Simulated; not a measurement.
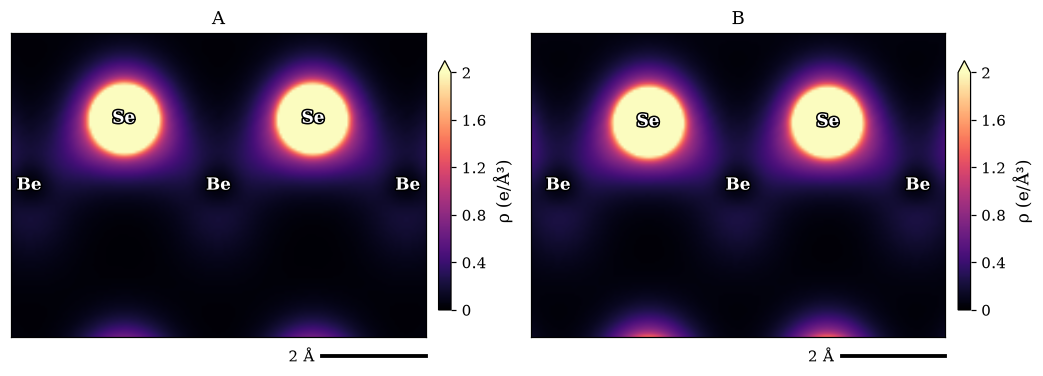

BeSe. The valence electron density of two cells that differ in size, on the (11̄0) plane of each (indices in the axes of the calculation cell), at one length scale and on one colour scale; one has 14.7 and the other 17.2 Å³ an atom.

Level of theory: DFT, PBE, plane waves, PAW.

The density is the valence pseudo-density of a PAW calculation; it isn't the true density close to the nuclei.

The larger cell:

```yaml
crystal:
  lattice:
    - [0.00000, 2.58104, 2.58104]
    - [2.58104, 0.00000, 2.58104]
    - [2.58104, 2.58104, 0.00000]
  atoms:
    - { symbol: Be, position: [0.00000, 0.00000, 0.00000] }
    - { symbol: Se, position: [0.25000, 0.25000, 0.25000] }
```

The smaller cell: a = 3.468 Å, b = 3.468 Å, c = 3.468 Å, α = 60.00°, β = 60.00°, γ = 60.00°.

Which panel shows the smaller cell, and what does the compression change?

Panel B is the smaller cell, by 14 % in volume. From the larger cell to the smaller, the shortest Be–Se contact goes from 2.24 to 2.12 Å, and the density at its midpoint from 0.59 to 0.7 e/Å³; the pressure goes from 0.7 to 17 GPa; the Kohn–Sham gap goes from 2.7 eV to 2.3 eV.

Of two timed runs behind this (PBE single point; inputs of 2 atoms), the shorter needed 3.2 s of wall time and the longer 4.9 s, on 2 threads (processor not recorded). Launch command: `dft run input.yaml --threads 2 --pin off --max-ram 2211MiB --backend cpu --events-out ev --progress --plain --runs-dir out`. The program was a development build.
